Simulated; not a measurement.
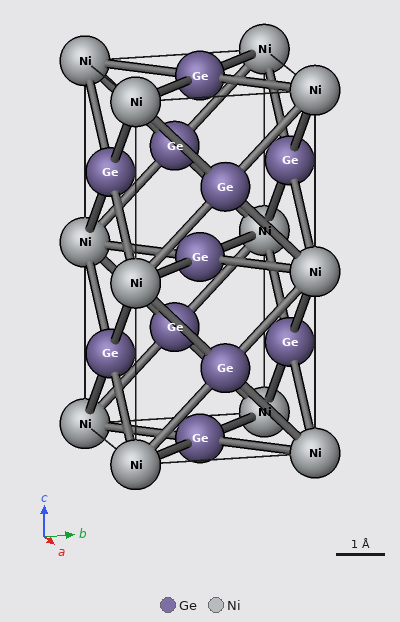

*The input geometry (ball-and-stick view of the cell of the calculation, seen slightly off an axis). An atom can appear more than once, as a periodic image.*

## Single-point calculation, with input and output: NiGe3

- system: NiGe3 (Pm-3m, 8 atoms in the cell)
- method: DFT PBEsol, scalar-relativistic, plane waves, PAW, spin-polarised

The structure was built on a prototype by a generator; it need not be a known phase. It belongs to a series of runs on one base structure; here: antiferromagnetic, doubled cell, propagation vector (0, 0, 1/2).

### Output
```
Engine: dft, aarch64-unknown-linux-gnu
Pseudopotentials: kind: paw
Pseudopotential: Ge, paw, valence charge 14, recommended cutoff 420 eV (normal), Ge.paw
Pseudopotential: Ni, paw, valence charge 18, recommended cutoff 420 eV (normal), Ni.paw
Functional definition: PBEsol
  exchange = pbesol_x
  correlation = pbesol_c
Crystal: 8 atoms, lattice volume = 124.527 Å³
Basis set: ecut = 420 eV, 2435 PW (Γ), exchange–correlation on 54×54×108 points (8 copies of the dense FFT grid, shifted against one another)
Bands: 74, of which v1, the nominal top of the filled ones, is band 60 counted from 1 (59 counted from 0)
Symmetry: 16 space group operations
Space group: P4/mmm (ITA 123), of the structure as read, at distance tolerance 5.0e-5 Å
Magnetic group: BNS 123.348 (UNI 1008), of the structure as read, at distance tolerance 5.0e-5 Å
k-points: 63 of 500
Non-local potential: Ge, projectors of the file, l = 0: 2, l = 1: 2, l = 2: 3, l = 3: 1
Non-local potential: Ni, projectors of the file, l = 0: 3, l = 1: 2, l = 2: 3, l = 3: 1
PAW form: soft (Blöchl's): semilocal exchange-correlation on the pseudo side does not see the compensation charge
PAW frozen core: Ge, regenerated for the run's functional, and the local potential with it (the file was generated under x = pbe(κ = 0.804, μ = 0.2195149727645171), c = pbe(β = 0.06672455060314922))
PAW frozen core: Ni, regenerated for the run's functional, and the local potential with it (the file was generated under x = pbe(κ = 0.804, μ = 0.2195149727645171), c = pbe(β = 0.06672455060314922))
PAW one-centre angular grid: Ge, 590 points (default); XC on 64 Gauss nodes
PAW one-centre angular grid: Ni, 590 points (default); XC on 64 Gauss nodes
Initial density: superposition of atomic densities (chi_scale 0.1, normalization cell)
Starting moments: Σ|m| = 2 μB on 2 of 8 sites
Starting magnetic order: antiferromagnet; a translation exchanges its spin sublattices: spin-degenerate at every k-point
Initial wavefunctions: pseudopotential atomic-orbital guess
Functional: x = pbesol(κ = 0.804, μ = 0.12345679012345678), c = pbesol(β = 0.046)
SCF iter   1: F=—  HF=-37132.234107 eV  |F-HF|=—  |Δ(HF+E_count)|=         —  Δρ=9.24e-2 (↑9.24e-2 ↓9.24e-2)  dr2=2.80e1  dr2_m=2.74e0  M=0.000 μB ∫|m|=0.313 μB  β_m=0.30  ethr=3.10e-3  ⟨swp⟩=5.0  Hψ=14412  notcnv=0  defer=57
preconditioner: auto → Kerker (q_TF=auto, 2.712 Å⁻¹)  [metal: Δε(μ)=0.005 eV  Ē_g=19.588 eV  σ=0.100 eV  W_gap=0.03  n_scr=38 (ndim 8)  ℏωp=33.9 eV  f_vac=0.000  D(μ)=2.82/eV (n_scr^D=16)]
spin=Collinear: Kerker preconditioning applied to the charge; magnetization (m = ρ↑ − ρ↓) channel mixes plain (no charge-response kernel on spin).
SCF iter   2: F=—  HF=-37129.839092 eV  |F-HF|=—  |Δ(HF+E_count)|=    2.40e0  Δρ=3.75e-2 (↑3.75e-2 ↓3.75e-2)  dr2=2.11e0  dr2_m=5.07e-1  M=0.000 μB ∫|m|=0.768 μB  β_m=0.30  ethr=3.10e-3  ⟨swp⟩=3.0  Hψ=10027  notcnv=0  defer=414
SCF iter   3: F=—  HF=-37129.436706 eV  |F-HF|=—  |Δ(HF+E_count)|=   4.02e-1  Δρ=3.14e-2 (↑3.14e-2 ↓3.14e-2)  dr2=2.96e0  dr2_m=6.92e-1  M=0.000 μB ∫|m|=0.439 μB  β_m=0.30  ethr=1.76e-3  ⟨swp⟩=2.0  Hψ=9524  notcnv=0  defer=421
SCF iter   4: F=—  HF=-37130.462828 eV  |F-HF|=—  |Δ(HF+E_count)|=    1.03e0  Δρ=8.05e-2 (↑8.05e-2 ↓8.05e-2)  dr2=2.82e1  dr2_m=1.98e-2  M=0.000 μB ∫|m|=1.137 μB  β_m=1.00  ethr=1.76e-3  ⟨swp⟩=3.4  Hψ=6565  notcnv=1  defer=421
SCF iter   5: F=—  HF=-37129.059723 eV  |F-HF|=—  |Δ(HF+E_count)|=    1.40e0  Δρ=2.33e-2 (↑2.33e-2 ↓2.33e-2)  dr2=7.13e-1  dr2_m=4.59e-1  M=0.000 μB ∫|m|=0.486 μB  β_m=0.30  ethr=1.76e-3  ⟨swp⟩=2.3  Hψ=6626  notcnv=0  defer=409
SCF iter   6: F=—  HF=-37129.039960 eV  |F-HF|=—  |Δ(HF+E_count)|=   1.98e-2  Δρ=1.59e-2 (↑1.59e-2 ↓1.59e-2)  dr2=3.92e-1  dr2_m=1.81e-1  M=0.000 μB ∫|m|=0.530 μB  β_m=0.30  ethr=5.94e-4  ⟨swp⟩=2.0  Hψ=6295  notcnv=0  defer=444
SCF iter   7: F=—  HF=-37129.042691 eV  |F-HF|=—  |Δ(HF+E_count)|=   2.73e-3  Δρ=1.28e-2 (↑1.28e-2 ↓1.28e-2)  dr2=1.78e-1  dr2_m=1.40e-1  M=0.000 μB ∫|m|=0.453 μB  β_m=0.30  ethr=3.27e-4  ⟨swp⟩=1.0  Hψ=4217  notcnv=0  defer=444
SCF iter   8: F=—  HF=-37129.031181 eV  |F-HF|=—  |Δ(HF+E_count)|=   1.15e-2  Δρ=1.09e-2 (↑1.09e-2 ↓1.09e-2)  dr2=3.19e-2  dr2_m=1.25e-1  M=0.000 μB ∫|m|=0.362 μB  β_m=0.30  ethr=1.48e-4  ⟨swp⟩=2.0  Hψ=5036  notcnv=0  defer=444
SCF iter   9: F=—  HF=-37129.043957 eV  |F-HF|=—  |Δ(HF+E_count)|=   1.28e-2  Δρ=9.22e-3 (↑9.22e-3 ↓9.22e-3)  dr2=2.69e-2  dr2_m=8.90e-2  M=0.000 μB ∫|m|=0.310 μB  β_m=0.30  ethr=2.66e-5  ⟨swp⟩=1.0  Hψ=4649  notcnv=0  defer=444
Mixer restart at iter 9: flushing history
spin-set hold released at iteration 9 (site moments contracting): the magnetisation degrees of freedom join the quasi-Newton model from the next iteration; the mixer history was flushed
SCF iter  10: F=—  HF=-37129.050111 eV  |F-HF|=—  |Δ(HF+E_count)|=   6.15e-3  Δρ=7.22e-3 (↑7.22e-3 ↓7.22e-3)  dr2=4.82e-4  dr2_m=5.93e-2  M=0.000 μB ∫|m|=0.274 μB  β_m=0.65  ethr=2.24e-5  ⟨swp⟩=2.0  Hψ=5021  notcnv=0  defer=444
SCF iter  11: F=—  HF=-37129.081339 eV  |F-HF|=—  |Δ(HF+E_count)|=   3.12e-2  Δρ=1.01e-2 (↑1.01e-2 ↓1.01e-2)  dr2=2.91e-1  dr2_m=2.71e-2  M=0.000 μB ∫|m|=0.161 μB  β_m=0.65  ethr=4.02e-7  ⟨swp⟩=3.0  Hψ=9916  notcnv=0  defer=435
SCF iter  12: F=—  HF=-37129.063765 eV  |F-HF|=—  |Δ(HF+E_count)|=   1.76e-2  Δρ=2.75e-3 (↑2.75e-3 ↓2.75e-3)  dr2=2.63e-2  dr2_m=4.03e-4  M=0.000 μB ∫|m|=0.035 μB  β_m=0.82  ethr=4.02e-7  ⟨swp⟩=3.3  Hψ=9849  notcnv=0  defer=436
SCF iter  13: F=—  HF=-37129.064458 eV  |F-HF|=—  |Δ(HF+E_count)|=   6.93e-4  Δρ=2.47e-3 (↑2.47e-3 ↓2.47e-3)  dr2=2.32e-2  dr2_m=1.03e-5  M=0.000 μB ∫|m|=0.007 μB  β_m=0.89  ethr=4.02e-7  ⟨swp⟩=2.0  Hψ=8208  notcnv=0  defer=436
SCF iter  14: F=—  HF=-37129.062719 eV  |F-HF|=—  |Δ(HF+E_count)|=   1.74e-3  Δρ=9.71e-5 (↑9.71e-5 ↓9.71e-5)  dr2=5.14e-6  dr2_m=8.40e-6  M=0.000 μB ∫|m|=0.003 μB  β_m=0.70  ethr=4.02e-7  ⟨swp⟩=2.0  Hψ=8040  notcnv=0  defer=436
SCF iter  15: F=—  HF=-37129.062705 eV  |F-HF|=—  |Δ(HF+E_count)|=   1.40e-5  Δρ=7.51e-5 (↑7.51e-5 ↓7.51e-5)  dr2=1.67e-5  dr2_m=1.69e-6  M=0.000 μB ∫|m|=0.001 μB  β_m=0.78  ethr=4.28e-9  ⟨swp⟩=2.0  Hψ=8034  notcnv=0  defer=436
SCF iter  16: F=—  HF=-37129.062705 eV  |F-HF|=—  |Δ(HF+E_count)|=   3.15e-7  Δρ=1.90e-5 (↑1.90e-5 ↓1.90e-5)  dr2=1.50e-6  dr2_m=5.25e-8  M=0.000 μB ∫|m|=0.000 μB  β_m=0.88  ethr=4.28e-9  ⟨swp⟩=2.1  Hψ=5357  notcnv=0  defer=437
iter 17 did not close the SCF: its close was put off for a magnetic moment that had not settled (scf_convergence_deferred on its scf_iter line)
SCF iter  17: F=-37129.062705 eV  HF=-37129.062705 eV  |F-HF|=7.06e-10  |Δ(HF+E_count)|=   2.01e-8  Δρ=1.67e-6 (↑1.67e-6 ↓1.67e-6)  dr2=5.85e-10  dr2_m=2.99e-9  M=0.000 μB ∫|m|=0.000 μB  β_m=0.94  ethr=8.33e-11  ⟨swp⟩=8.4  Hψ=21483  notcnv=0
SCF iter  18: F=-37129.062705 eV  HF=-37129.062705 eV  |F-HF|=2.33e-10  |Δ(HF+E_count)|=   1.26e-9  Δρ=2.82e-7 (↑2.82e-7 ↓2.82e-7)  dr2=3.03e-10  dr2_m=1.33e-11  M=0.000 μB ∫|m|=0.000 μB  ethr=1.00e-12  ⟨swp⟩=1.0  Hψ=11407  notcnv=0
WARN: the starting moments were not kept: the SCF closed with an absolute magnetisation of 7.3e-6 μB, where they sum to 2 μB in size (2 sites). That is at most 0.1 of that sum. Measured as dr2_m measures the in/out step, that magnetisation stands 1.7e-11 eV from none, at or under the dr2_threshold of 1.0e-7 eV: it is no larger than a step whose dr2_m would equal this threshold. The system may hold no moment; this SCF shows only that its start led to no more than that. To try another start: raise the starting moments (crystal.atoms[].spin, magnetization.per_species, magnetization.initial_magnetization, or on a non-collinear deck that types none of these the spinor_matrix: blocks that start its atoms; where the total moment is fixed, keep their sum and leave initial_magnetization as it is; typed ones take the place of any that the run laid by itself, positive ones on a crystal's lanthanoids without a Hubbard term where scf.initial_density.shell_occupations: [] is typed) or, if the notice of its spin-set hold's release reads "site moments contracting" or "site moments show no strong build", lengthen the hold (scf.mixing.spin_hold: { on: { confirm: 4 } }). Each may lead to a state that holds a moment. A second SCF, from the converged charge density, with the starting moments and any scf.initial_density.shell_occupations laid on it anew, would have followed, and was not run: the deck does not ask for one (magnetization.retry_lost_moments is false, the default). To let it run, set magnetization.retry_lost_moments: true and run the deck again, where that key's refused combinations let it; where memory then withholds it, that run's warning says so.
SCF 1 converged in 18 iterations: F = -37129.062705 eV  dr2 = 3.03e-10
  greatest PAW one-centre occupation: 1.002 electrons in one spin orbital (limit 2), on the Ni atom at site 7 (counted from 0), in its partial waves of l = 1
```

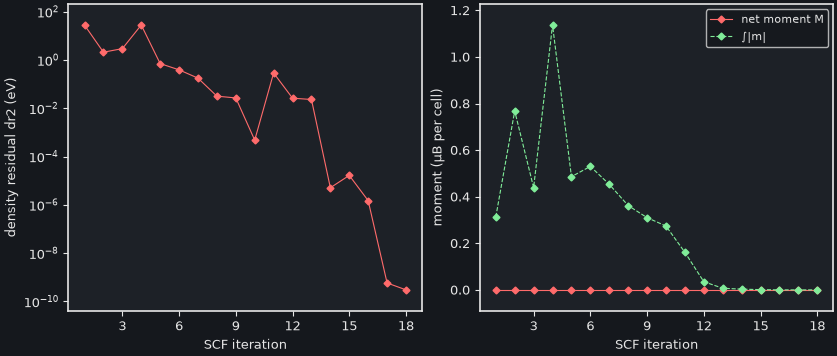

*Convergence of the self-consistent field: density residual dr2 and magnetic moment against the SCF iteration.*

The residual falls unevenly and jumps up by a factor of two or more 3 times on the way down. The net moment stays at 0.0 μB per cell, and ∫|m| falls to zero.

```
SCF converged after 18 iterations
Magnetization: 0.0000 μB (60.0000 up, 60.0000 down)
Absolute magnetization: 0.0000 μB (∫|ρ↑−ρ↓|, with the PAW one-centre terms)
Spin contamination: 0.0000 ħ² per cell (⟨S²⟩ above its minimum at these occupations)
Per-site moments (μB) at R_I (Å): [(-9.635052060862676e-16, 1.1560770254372115), (-9.502418013275538e-16, 1.1560770254372115), (2.2797507312095496e-7, 1.1560770254372115), (1.2394725140610327e-6, 1.1560770254372115), (9.635052463972545e-16, 1.1560770254372115), (9.502418409786124e-16, 1.1560770254372115), (-2.2797507312095496e-7, 1.1560770254372115), (-1.2394725140610327e-6, 1.1560770254372115)]
Free energy (F): -37129.062705 eV
Harris-Foulkes:  -37129.062705 eV  (|F-HF|=2.33e-10)
Internal energy: -37129.040140 eV  (E = F + TS)
E sigma→0 (E₀):  -37129.051422 eV
Entropy (-TS):   -0.022566 eV (-2.821 meV/atom)
Fermi energy:    13.529305 eV
--- Per-component energies (eV) ---
  E_band       = -1205.987393
  E_kinetic    = 1239.724722
  E_local      = -20086.643726  (includes V_loc(G=0)·N_el)
  E_nonlocal   = 3797.961939
  E_hartree    = 8688.798599
  E_xc         = -620.853120
  E_vxc        = -609.057846  (∫ρ·V_xc dr)
  E_paw        = -15064.212889  (= ΣΔE_a)
  E_vpaw       = -2925.571579  (= ΣTr[D̂ρ^β])
  E_aug_tail   = 0.003212  (compensation charges beyond the density's cutoff)
  E_ewald      = -15089.721071
  E_core_change = 5.902195  (= ΣΔE_core)
  E_smearing   = -0.022566  (= −TS)
  E_closure    = -0.000000  (closes the sum)
  Σ components = -37129.062705   (vs F -37129.062705, Δ=0.00e0)
--- Forces (eV/Å), atoms counted from 1 ---
  atom   1  Ge     0.00000000    -0.00000000     0.00000000
  atom   2  Ge     0.00000000     0.00000000     0.00000000
  atom   3  Ge     0.00000000     0.00000000     0.00000000
  atom   4  Ni     0.00000000     0.00000000     0.00000000
  atom   5  Ge     0.00000000    -0.00000000    -0.00000000
  atom   6  Ge     0.00000000     0.00000000    -0.00000000
  atom   7  Ge    -0.00000000    -0.00000000     0.00000000
  atom   8  Ni    -0.00000000    -0.00000000     0.00000000
  max |Σ_I F_I| component: 1.44e-28 eV/Å
--- Stress (GPa, compression-positive) ---
       -0.000515       0.000000       0.000000
        0.000000      -0.000515       0.000000
        0.000000       0.000000      -0.000516
  P = ⅓ Tr σ = -0.0005 GPa (-0.005 kbar)
--- Band table (eV; the first three rows and the last of 126) ---
  k-point 0 ↑: bands = ["-88.9063", "-88.9063", "-49.4798", "-49.4795", "-49.4795", "-49.4795", "-49.4795", "-49.4795", "-11.3532", "-11.3532", "-11.3532", "-11.3481", "-11.3439", "-11.2898", "-11.2508", "-11.2508", "-11.2414", "-11.2414", "-11.2410", "-11.2261", "-11.2261", "-11.2238", "-11.1993", "-11.1897", "-11.1808", "-11.1808", "-11.1808", "-11.1752", "-11.1752", "-11.1722", "-11.1719", "-11.1719", "-11.1448", "-11.1009", "-11.0994", "-11.0994", "-11.0994", "-11.0993", "-0.2082", "1.5711", "2.8981", "8.1116", "8.1116", "9.3654", "9.4566", "9.4566", "9.4566", "10.1731", "10.1731", "10.8068", "12.0000", "12.0000", "12.0000", "12.0333", "12.1000", "12.7604", "12.7604", "12.9320", "12.9320", "13.4361", "13.4361", "13.7030", "14.0130", "14.1266", "15.6664", "17.0498", "17.0498", "17.0498", "19.3241", "19.3241", "19.3241", "19.8640", "19.8640", "21.6726"]
  k-point 1 ↑: bands = ["-88.9063", "-88.9063", "-49.4798", "-49.4796", "-49.4795", "-49.4795", "-49.4795", "-49.4795", "-11.3523", "-11.3475", "-11.3475", "-11.3448", "-11.3440", "-11.2982", "-11.2717", "-11.2717", "-11.2502", "-11.2473", "-11.2433", "-11.2145", "-11.2074", "-11.1986", "-11.1986", "-11.1888", "-11.1816", "-11.1810", "-11.1810", "-11.1751", "-11.1719", "-11.1717", "-11.1716", "-11.1716", "-11.1379", "-11.1058", "-11.1058", "-11.1038", "-11.0994", "-11.0993", "-0.1165", "1.1721", "3.4741", "7.2089", "8.1843", "9.1337", "9.5185", "9.5185", "10.1005", "10.1005", "10.1329", "11.1132", "11.9324", "12.0032", "12.0093", "12.0093", "12.0301", "12.5374", "12.5374", "12.6339", "12.8424", "13.4370", "14.0730", "14.0730", "14.1271", "15.0103", "15.7333", "16.8046", "16.8558", "16.8558", "18.6896", "18.9538", "18.9538", "19.5499", "19.6041", "19.6041"]
  k-point 2 ↑: bands = ["-88.9063", "-88.9063", "-49.4797", "-49.4796", "-49.4795", "-49.4795", "-49.4795", "-49.4795", "-11.3501", "-11.3472", "-11.3323", "-11.3309", "-11.3309", "-11.3155", "-11.3048", "-11.3048", "-11.2485", "-11.2461", "-11.2374", "-11.2229", "-11.1985", "-11.1865", "-11.1844", "-11.1843", "-11.1843", "-11.1838", "-11.1818", "-11.1818", "-11.1716", "-11.1715", "-11.1505", "-11.1505", "-11.1244", "-11.1240", "-11.1240", "-11.1120", "-11.0993", "-11.0993", "0.1565", "0.6006", "4.5695", "5.8570", "8.3981", "8.7348", "9.6881", "9.6881", "9.9116", "9.9116", "10.8959", "11.4889", "11.7038", "12.0115", "12.0217", "12.0583", "12.0583", "12.2079", "12.2079", "12.2620", "12.9650", "13.1218", "15.0727", "15.0727", "15.4242", "15.9489", "16.1179", "16.1179", "16.1566", "16.3327", "17.3456", "17.4540", "18.7950", "18.7950", "19.1209", "19.1209"]
  k-point 62 ↓: bands = ["-88.9063", "-88.9063", "-49.4798", "-49.4798", "-49.4798", "-49.4798", "-49.4797", "-49.4796", "-11.2913", "-11.2913", "-11.2901", "-11.2869", "-11.2869", "-11.2799", "-11.2641", "-11.2641", "-11.2540", "-11.2539", "-11.2535", "-11.2535", "-11.2430", "-11.2361", "-11.2105", "-11.1998", "-11.1967", "-11.1967", "-11.1927", "-11.1927", "-11.1766", "-11.1669", "-11.1579", "-11.1575", "-11.1412", "-11.1323", "-11.1323", "-11.1234", "-11.1201", "-11.1201", "3.8930", "4.3460", "4.5043", "4.5043", "4.8173", "4.8173", "7.4867", "7.8492", "8.5288", "9.4270", "9.4270", "9.8941", "10.2760", "10.2760", "12.2264", "12.2314", "12.2455", "12.2503", "12.6854", "12.6996", "12.8479", "12.8479", "13.1654", "13.1654", "13.6547", "14.9877", "17.3907", "18.5863", "18.5863", "19.4214", "20.3667", "20.3667", "21.5639", "21.7654", "22.4150", "22.4154"]
--- Löwdin populations: 8 sites ---
  site symbol       q [e]    m [muB]
     0     Ge     14.0815     0.0000
     1     Ge     14.0815     0.0000
     2     Ge     14.0815     0.0000
     3     Ni     17.5004     0.0000
     4     Ge     14.0815     0.0000
     5     Ge     14.0815     0.0000
     6     Ge     14.0815    -0.0000
     7     Ni     17.5004    -0.0000
  spilling = 0.004252 (of n_electrons = 120.000000)
```

### File populations.tsv
```
# site	symbol	l	j	q_up	q_dn
# orbitals = lowdin
# n_electrons = 120.000000
# spilling = 0.004252
0	Ge	0_4S	-	0.807497	0.807497
0	Ge	1_4P	-	1.234473	1.234473
0	Ge	2_3D	-	4.998783	4.998783
1	Ge	0_4S	-	0.807497	0.807497
1	Ge	1_4P	-	1.234473	1.234473
1	Ge	2_3D	-	4.998783	4.998783
2	Ge	0_4S	-	0.807497	0.807497
2	Ge	1_4P	-	1.234473	1.234473
2	Ge	2_3D	-	4.998783	4.998783
3	Ni	0_3S	-	0.997000	0.997000
3	Ni	0_4S	-	0.274285	0.274285
3	Ni	1_3P	-	2.998281	2.998281
3	Ni	2_3D	-	4.480616	4.480615
4	Ge	0_4S	-	0.807497	0.807497
4	Ge	1_4P	-	1.234473	1.234473
4	Ge	2_3D	-	4.998783	4.998783
5	Ge	0_4S	-	0.807497	0.807497
5	Ge	1_4P	-	1.234473	1.234473
5	Ge	2_3D	-	4.998783	4.998783
6	Ge	0_4S	-	0.807497	0.807497
6	Ge	1_4P	-	1.234473	1.234473
6	Ge	2_3D	-	4.998783	4.998783
7	Ni	0_3S	-	0.997000	0.997000
7	Ni	0_4S	-	0.274285	0.274285
7	Ni	1_3P	-	2.998281	2.998281
7	Ni	2_3D	-	4.480615	4.480616
```

This output came from the following input.

### Input
```yaml
crystal:
  lattice:
    - [3.9634904449, 0.0, 0.0]
    - [0.0, 3.9634904449, 0.0]
    - [0.0, 0.0, 7.9269808898]
  atoms:
    - { symbol: Ge, position: [1.0, 0.5, 0.25] }
    - { symbol: Ge, position: [0.5, 1.0, 0.25] }
    - { symbol: Ge, position: [0.5, 0.5, 1.0] }
    - { symbol: Ni, position: [0.0, 0.0, 1.0], spin: 1.0 }
    - { symbol: Ge, position: [1.0, 0.5, 0.75] }
    - { symbol: Ge, position: [0.5, 1.0, 0.75] }
    - { symbol: Ge, position: [0.5, 0.5, 0.5] }
    - { symbol: Ni, position: [0.0, 0.0, 0.5], spin: -1.0 }
basis:
  ecutwfc: 420
kpoints:
  mp_grid: { grid: [10, 10, 5] }
hamiltonian:
  xc: pbesol
scf:
  occupations: { method: gaussian, width: 0.1 }
  lower_state_search: "off"
output:
  forces: true
  stress: true
  eigenvalues: true
  populations: true
magnetization:
  spin_polarized: true
```

Launch command:
```bash
dft run input.yaml --threads 1 --pin off --max-ram 2560MiB --backend cpu --events-out ev --progress --plain --runs-dir out
```

### Key numbers

| quantity | value |
| --- | --- |
| outcome | converged |
| space group (tolerance 0.01 Å) | Pm-3m (221) |
| electrons treated | 120 |
| free energy | −37129.0627 eV |
| Fermi energy | 13.529 eV |
| gap on the k-point mesh | none (metallic) |
| net moment of the cell | 0.00 μB |
| integrated absolute moment | 0.00 μB |
| pressure | 0.00 GPa |
| largest force (length of the vector) | under 0.001 eV/Å |
| hardware | 1 thread of Arm Neoverse V2, 24 GiB of memory available, shared host |
| wall time | 79 s |
| peak memory | 0.87 GiB |

### Notes

Warnings of the run: starting moments were lost or changed.
